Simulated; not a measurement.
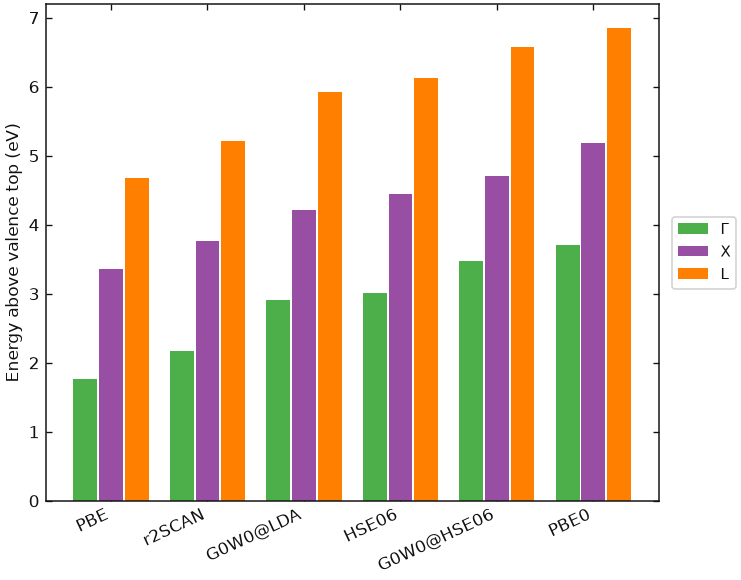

Lowest conduction level at each named k point, counted from the valence-band top at Γ, by several methods on one cell of zincblende GaN, space group F-43m, 2 atoms in the primitive cell, relaxed with r2SCAN; cubic a = 4.498 Å. All runs are without spin-orbit coupling and carry no moments. The cell is at 6 GPa in PBE.

### Does G0W0@HSE06 shift these levels rigidly from HSE06?

The shifts are +0.46 eV at Γ, +0.25 eV at X and +0.46 eV at L: a spread of 0.21 eV on a mean of 0.39 eV, so one shift doesn't describe them. Over all 8 corrected points, named or not, the shifts from that run's own start go from +0.24 to +0.53 eV.

### How do the methods rank at Γ?

From low to high: PBE 1.76, r2SCAN 2.17, G0W0@LDA 2.91, HSE06 3.01, G0W0@HSE06 3.47, PBE0 3.70 eV. Too close to rank are G0W0@LDA against HSE06.

### Do the methods agree on which of these conduction levels is lowest?

Yes: all put it at Γ.

| method | program | Γ (eV) | X (eV) | L (eV) |
| --- | --- | --- | --- | --- |
| PBE | unnamed code | 1.76 | 3.36 | 4.68 |
| r2SCAN | unnamed code | 2.17 | 3.77 | 5.22 |
| G0W0@LDA | unnamed code | 2.91 | 4.22 | 5.93 |
| HSE06 | unnamed code | 3.01 | 4.45 | 6.12 |
| G0W0@HSE06 | unnamed code | 3.47 | 4.70 | 6.58 |
| PBE0 | unnamed code | 3.70 | 5.18 | 6.85 |

Settings. PBE: built-in PAW set, 10×10×10 k mesh, 420 eV cutoff, Fermi-Dirac smearing of 0.02 eV. r2SCAN: built-in PAW set, 10×10×10 k mesh, 500 eV cutoff, fixed occupations. G0W0@LDA: LDA, built-in PAW set, 6×6×6 k mesh, 420 eV cutoff, fixed occupations, G0W0 with empty bands 85, screening cutoff 140 eV and frequency treatment contour deformation. HSE06: built-in PAW set, 6×6×6 k mesh, 420 eV cutoff, fixed occupations. G0W0@HSE06: HSE06, built-in PAW set, 6×6×6 k mesh, 420 eV cutoff, fixed occupations, G0W0 with empty bands 85, screening cutoff 140 eV and frequency treatment contour deformation. PBE0: built-in PAW set, 6×6×6 k mesh, 420 eV cutoff, fixed occupations.

These are six of the 14 methods that were run on this cell. The usual form of GaN is wurtzite. r2SCAN, G0W0@LDA, HSE06, G0W0@HSE06 and PBE0: the PAW data sets were made with another functional. LDA, GGA and most meta-GGA functionals understate gaps. G0W0@LDA and G0W0@HSE06: the filled d shell of Ga makes GW gaps converge slowly, so they lie under their value at the basis limit. G0W0@LDA and G0W0@HSE06: the k mesh is thin for GW. HSE06 and PBE0: the k mesh is thin for exact exchange. The GW values are at finite bands, cutoffs and mesh, short of the basis limit.

Timing: 6 timed runs behind this (inputs of 2 atoms) took 1.8 to 43 s of wall time each (median 17 s), on 2 threads of Arm Neoverse V1 (where recorded). For example: PBE single point, 1.8 s; r2SCAN single point, 3.8 s; PBE0 single point, 27 s; HSE06 single point, 43 s. Each time covers all that its run computed. Some hosts were shared, and the program was a development build.
